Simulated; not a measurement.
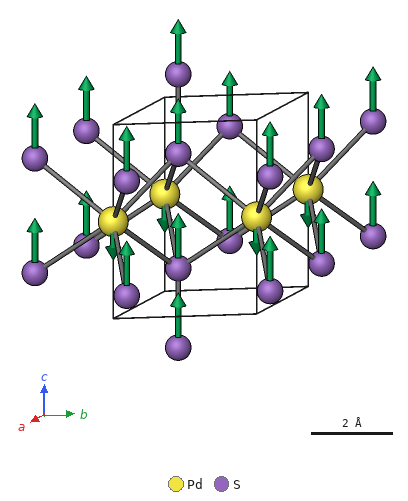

The lowest optical mode of a crystal of PdS₂ (a generated structure), space group P-6m2 (No. 187), at the zone centre. Displacements are drawn as green arrows; their common scale and sign are arbitrary. Style: ball-and-stick. Shown: the cell of the calculation, slightly off an axis.

Theory: DFT PBE+D3(BJ), scalar-relativistic, plane waves, PAW. Settings: plane-wave cutoff 420 eV; k-point mesh 16 × 16 × 10; occupations fermi dirac; smearing width 0.15 eV; no spin polarisation.

The frequencies depend somewhat on the k-mesh and the smearing.

**Is the structure stable against all modes at this point?**

Yes: this softest mode has a real frequency, and so have all others here. That speaks for this wave vector alone: the rest of the zone isn't judged here. This is the A₂″ mode at 77 cm⁻¹, the lowest optical level, infrared-active by symmetry. The S sublattice moves against the Pd sublattice, along c; the kinetic energy is shared as S 62 %, Pd 38 %. In this calculation the crystal has no gap, so free carriers would screen its infrared response.

Timing: the PBE+D3(BJ) phonon run behind this needed 11 min of wall time on one thread of AMD EPYC 9R45 (Zen 5), with a peak memory of 1.5 GiB. Command: `dft run input.yaml --threads 1 --pin off --max-ram 2048MiB --backend cpu --events-out ev --progress --plain --runs-dir out`. The host was shared, and the program was a development build.
